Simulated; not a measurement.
**Two runs on Ir**

System: Ir (P6/mmm, 3 atoms in the cell).
Method of run 1: DFT, PBE, all-electron LAPW, scalar-relativistic, no spin polarisation.

Text and figures count atoms from 1; the logs count them from 0 in places.

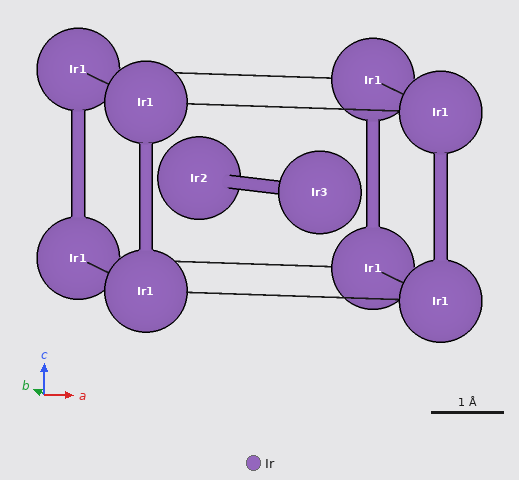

Fig. 1: The structure (ball-and-stick view of the cell of the calculation, seen slightly off an axis; atoms are numbered from 1 in the order of the input).

## The input, run 1
```yaml
crystal:
  lattice:
    - [4.3118554429, 0.0, 0.0]
    - [-2.1559277214, 3.734176351, 0.0]
    - [0.0, 0.0, 2.6494535959]
  atoms:
    - { symbol: Ir, position: [0.0, 0.0, 0.0] }
    - { symbol: Ir, position: [0.3333333333, 0.6666666667, 0.5] }
    - { symbol: Ir, position: [0.6666666667, 0.3333333333, 0.5] }
kpoints:
  mp_grid: { grid: [8, 8, 11] }
scf:
  occupations: { method: fermi_dirac, width: 0.08 }
hamiltonian:
  xc: pbe
  pseudopotentials: { kind: all_electron, lapw: { basis_error: 0.001 } }
output:
  forces: true
  stress: true
  eigenvalues: true
  populations: true
```

Command:
```bash
dft run input.yaml --threads 1 --pin off --max-ram 3072MiB --backend cpu --events-out ev --progress --plain --runs-dir out
```

Hardware: 1 thread of Arm Neoverse V2, 24 GiB of memory available, shared host.

## Output, shortened to warnings, some set-up lines, iterations and results (run 1)
```
Basis set: ecut = 350.77912883701464 eV, 621 PW (Γ), exchange–correlation at level 2
Symmetry: 24 space group operations
k-points: 60 of 704
Initial density: superposition of atomic densities (chi_scale 0.1, normalization cell)
[...]
SCF iter   1: F=—  HF=-1455077.008621 eV  |F-HF|=—  |Δ(HF+E_count)|=         —  Δρ=2.64e-2  dr2=1.78e-1  ethr=1.26e-4  ⟨swp⟩=3.0  Hψ=30935  notcnv=0
SCF iter   2: F=—  HF=-1455076.861443 eV  |F-HF|=—  |Δ(HF+E_count)|=   1.47e-1  Δρ=1.28e-2  dr2=4.73e-2  ethr=1.26e-4  ⟨swp⟩=2.0  Hψ=15010  notcnv=0
SCF iter   3: F=—  HF=-1455076.871147 eV  |F-HF|=—  |Δ(HF+E_count)|=   9.70e-3  Δρ=1.35e-2  dr2=1.31e-1  ethr=3.35e-5  ⟨swp⟩=2.0  Hψ=14772  notcnv=0
SCF iter   4: F=—  HF=-1455076.855352 eV  |F-HF|=—  |Δ(HF+E_count)|=   1.58e-2  Δρ=7.05e-3  dr2=1.33e-2  ethr=3.35e-5  ⟨swp⟩=2.0  Hψ=14681  notcnv=0
SCF iter   5: F=—  HF=-1455076.857091 eV  |F-HF|=—  |Δ(HF+E_count)|=         —  Δρ=3.20e-3  dr2=3.64e-3  ethr=9.43e-6  ⟨swp⟩=2.0  Hψ=14771  notcnv=0
SCF iter   6: F=—  HF=-1455076.857590 eV  |F-HF|=—  |Δ(HF+E_count)|=   4.99e-4  Δρ=9.69e-4  dr2=3.49e-4  ethr=2.48e-7  ⟨swp⟩=2.0  Hψ=25222  notcnv=0
SCF iter   7: F=—  HF=-1455076.857666 eV  |F-HF|=—  |Δ(HF+E_count)|=   7.53e-5  Δρ=3.69e-4  dr2=4.51e-5  ethr=2.47e-7  ⟨swp⟩=2.0  Hψ=14771  notcnv=0
SCF iter   8: F=—  HF=-1455076.857667 eV  |F-HF|=—  |Δ(HF+E_count)|=   9.36e-7  Δρ=1.70e-4  dr2=1.30e-5  ethr=3.20e-8  ⟨swp⟩=2.0  Hψ=14771  notcnv=0
SCF iter   9: F=—  HF=-1455076.857666 eV  |F-HF|=—  |Δ(HF+E_count)|=   5.85e-7  Δρ=3.20e-5  dr2=4.05e-7  ethr=9.20e-9  ⟨swp⟩=2.0  Hψ=14771  notcnv=0
SCF iter  10: F=—  HF=-1455076.857666 eV  |F-HF|=—  |Δ(HF+E_count)|=   2.22e-7  Δρ=2.13e-5  dr2=3.09e-7  ethr=2.87e-10  ⟨swp⟩=2.0  Hψ=14771  notcnv=0
SCF iter  11: F=-1455076.857666 eV  HF=-1455076.857666 eV  |F-HF|=8.15e-9  |Δ(HF+E_count)|=   1.03e-7  Δρ=7.44e-6  dr2=2.23e-8  ethr=2.19e-10  ⟨swp⟩=2.0  Hψ=14771  notcnv=0
SCF 1 converged in 11 iterations: F = -1455076.857666 eV  dr2 = 2.23e-8
SCF converged after 11 iterations
Free energy (F): -1455076.857666 eV
Harris-Foulkes:  -1455076.857666 eV  (|F-HF|=8.15e-9)
Internal energy: -1455076.759742 eV  (E = F + TS)
E sigma→0 (E₀):  -1455076.808704 eV
Entropy (-TS):   -0.097924 eV (-32.641 meV/atom)
Fermi energy:    31.816424 eV
--- Per-component energies (eV) ---
  E_band       = -16874.038114
  E_kinetic    = 1646490.848047
  E_xc         = -28427.525465
  E_electrostatic = -3073140.082323  (all electrons and nuclei)
  E_smearing   = -0.097924  (= −TS)
  E_closure    = 0.000000  (closes the sum)
  E_atoms      = -1455050.229631  (free atoms, spherical and without spin; not in F)
  Σ components = -1455076.857666   (vs F -1455076.857666, Δ=0.00e0)
  Basis errors (estimates in eV, not in F): energy 3.4e-4 per atom: plane waves 3.0e-4 (1.6e-4 summed), levels above the bands 2.3e-104, relativity 6.3e-8, radial functions 4.2e-5, core shells 6.3e-8; eigenvalues (radial functions only) 3.6e-6; not estimated: angular momenta, meshes, grids; target …
--- Forces (eV/Å), atoms counted from 1 ---
  atom   1  Ir     0.00000000     0.00000000     0.00000000
  atom   2  Ir     0.00000000     0.00000000    -0.00000000
  atom   3  Ir    -0.00000000    -0.00000000     0.00000000
  max |Σ_I F_I| component: 2.78e-17 eV/Å
--- Stress (GPa, compression-positive) ---
       18.637288       0.000000      -0.000000
        0.000000      18.637288       0.000000
       -0.000000       0.000000      18.641964
  P = ⅓ Tr σ = 18.6388 GPa (186.388 kbar)
--- Löwdin populations: 3 sites ---
  site symbol       q [e]
     0     Ir     76.8802
     1     Ir     76.7796
     2     Ir     76.7796
  spilling = 0.002427 (of n_electrons = 231.000000)
```

Run 2 used a changed input.

## The two runs side by side

| quantity | run 1 | run 2 |
| --- | --- | --- |
| outcome | converged | converged |
| free energy per atom (eV) | −485025.6192 | −485025.6015 |
| energy per atom, smearing taken to zero (eV) | −485025.6029 | −485025.6014 |
| pressure (GPa) | 18.64 | 18.35 |
| largest force (eV/Å) | 0.000 | 0.000 |
| SCF iterations | 11 | 11 |
| irreducible k-points | 60 | 60 |
| plane waves at Γ | 621 | 621 |
| wall time (shared host) | 89 s | 89 s |

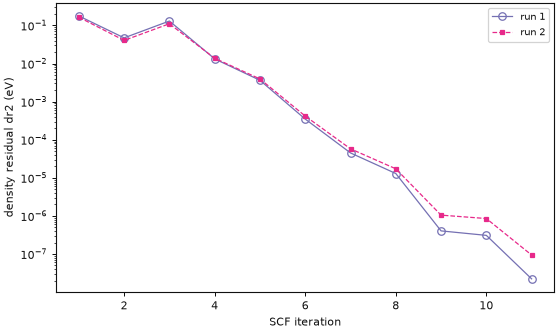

Fig. 2: Convergence of the two runs: density residual dr2 against the SCF iteration. Run 1 takes 11 iterations in all, and run 2 takes 11.

Which change of the input explains these differences?

The change (lines with − go, lines with + come):
```diff
-  occupations: { method: fermi_dirac, width: 0.08 }
+  occupations: { method: fermi_dirac, width: 0.005 }
```

The energy of run 2 (smearing taken to zero) is 1.5 meV per atom higher, which measures how much it depends on this numerical setting. The pressure goes from 18.64 to 18.35 GPa. The free energy holds the term −TS of the smearing, so it falls as the width grows. The number of SCF iterations is the same.

## Output, shortened to warnings, some set-up lines, iterations and results (run 2)
```
Basis set: ecut = 350.77912883701464 eV, 621 PW (Γ), exchange–correlation at level 2
Symmetry: 24 space group operations
k-points: 60 of 704
Initial density: superposition of atomic densities (chi_scale 0.1, normalization cell)
[...]
SCF iter   1: F=—  HF=-1455076.952550 eV  |F-HF|=—  |Δ(HF+E_count)|=         —  Δρ=2.60e-2  dr2=1.65e-1  ethr=1.17e-4  ⟨swp⟩=3.0  Hψ=30984  notcnv=0
SCF iter   2: F=—  HF=-1455076.806544 eV  |F-HF|=—  |Δ(HF+E_count)|=   1.46e-1  Δρ=1.25e-2  dr2=4.06e-2  ethr=1.17e-4  ⟨swp⟩=2.1  Hψ=15546  notcnv=0  defer=1
SCF iter   3: F=—  HF=-1455076.815324 eV  |F-HF|=—  |Δ(HF+E_count)|=   8.78e-3  Δρ=1.27e-2  dr2=1.11e-1  ethr=2.88e-5  ⟨swp⟩=2.0  Hψ=15541  notcnv=0
SCF iter   4: F=—  HF=-1455076.802646 eV  |F-HF|=—  |Δ(HF+E_count)|=   1.27e-2  Δρ=6.96e-3  dr2=1.38e-2  ethr=2.88e-5  ⟨swp⟩=2.0  Hψ=15518  notcnv=0
SCF iter   5: F=—  HF=-1455076.803887 eV  |F-HF|=—  |Δ(HF+E_count)|=         —  Δρ=3.37e-3  dr2=3.95e-3  ethr=9.78e-6  ⟨swp⟩=2.0  Hψ=15540  notcnv=0
SCF iter   6: F=—  HF=-1455076.804437 eV  |F-HF|=—  |Δ(HF+E_count)|=   5.50e-4  Δρ=1.02e-3  dr2=4.19e-4  ethr=2.80e-6  ⟨swp⟩=2.0  Hψ=15523  notcnv=0
SCF iter   7: F=—  HF=-1455076.804510 eV  |F-HF|=—  |Δ(HF+E_count)|=   7.28e-5  Δρ=3.97e-4  dr2=5.78e-5  ethr=2.97e-7  ⟨swp⟩=2.0  Hψ=14678  notcnv=0
SCF iter   8: F=—  HF=-1455076.804506 eV  |F-HF|=—  |Δ(HF+E_count)|=   3.35e-6  Δρ=1.99e-4  dr2=1.73e-5  ethr=4.10e-8  ⟨swp⟩=2.0  Hψ=14678  notcnv=0
SCF iter   9: F=—  HF=-1455076.804506 eV  |F-HF|=—  |Δ(HF+E_count)|=   5.09e-7  Δρ=4.99e-5  dr2=1.05e-6  ethr=7.47e-10  ⟨swp⟩=2.0  Hψ=25036  notcnv=0
SCF iter  10: F=—  HF=-1455076.804505 eV  |F-HF|=—  |Δ(HF+E_count)|=   4.43e-7  Δρ=3.27e-5  dr2=8.55e-7  ethr=7.47e-10  ⟨swp⟩=2.0  Hψ=14678  notcnv=0
SCF iter  11: F=-1455076.804505 eV  HF=-1455076.804505 eV  |F-HF|=1.32e-7  |Δ(HF+E_count)|=   2.37e-7  Δρ=1.18e-5  dr2=9.42e-8  ethr=6.06e-10  ⟨swp⟩=2.0  Hψ=14678  notcnv=0
SCF 1 converged in 11 iterations: F = -1455076.804505 eV  dr2 = 9.42e-8
SCF converged after 11 iterations
Free energy (F): -1455076.804505 eV
Harris-Foulkes:  -1455076.804505 eV  (|F-HF|=1.32e-7)
Internal energy: -1455076.803798 eV  (E = F + TS)
E sigma→0 (E₀):  -1455076.804151 eV
Entropy (-TS):   -0.000707 eV (-0.236 meV/atom)
Fermi energy:    31.818436 eV
--- Per-component energies (eV) ---
  E_band       = -16873.788060
  E_kinetic    = 1646490.576205
  E_xc         = -28427.535705
  E_electrostatic = -3073139.844298  (all electrons and nuclei)
  E_smearing   = -0.000707  (= −TS)
  E_closure    = 0.000000  (closes the sum)
  E_atoms      = -1455050.229631  (free atoms, spherical and without spin; not in F)
  Σ components = -1455076.804505   (vs F -1455076.804505, Δ=0.00e0)
  Basis errors (estimates in eV, not in F): energy 3.4e-4 per atom: plane waves 3.0e-4 (1.6e-4 summed), levels above the bands 0.0e0, relativity 6.4e-8, radial functions 4.3e-5, core shells 6.3e-8; eigenvalues (radial functions only) 3.6e-6; not estimated: angular momenta, meshes, grids; target …
--- Forces (eV/Å), atoms counted from 1 ---
  atom   1  Ir     0.00000000    -0.00000000     0.00000000
  atom   2  Ir     0.00000000     0.00000000    -0.00000000
  atom   3  Ir    -0.00000000    -0.00000000     0.00000000
  max |Σ_I F_I| component: 9.25e-18 eV/Å
--- Stress (GPa, compression-positive) ---
       18.445354       0.000000      -0.000000
        0.000000      18.445354      -0.000000
       -0.000000      -0.000000      18.161689
  P = ⅓ Tr σ = 18.3508 GPa (183.508 kbar)
--- Löwdin populations: 3 sites ---
  site symbol       q [e]
     0     Ir     76.8817
     1     Ir     76.7795
     2     Ir     76.7795
  spilling = 0.002421 (of n_electrons = 231.000000)
```

For both runs: Spin–orbit coupling is left out, which matters for Ir. For run 1: The cell is under a pressure of 18.6 GPa at this level, so it is not at its equilibrium volume. For run 2: The cell is under a pressure of 18.4 GPa at this level, so it is not at its equilibrium volume.
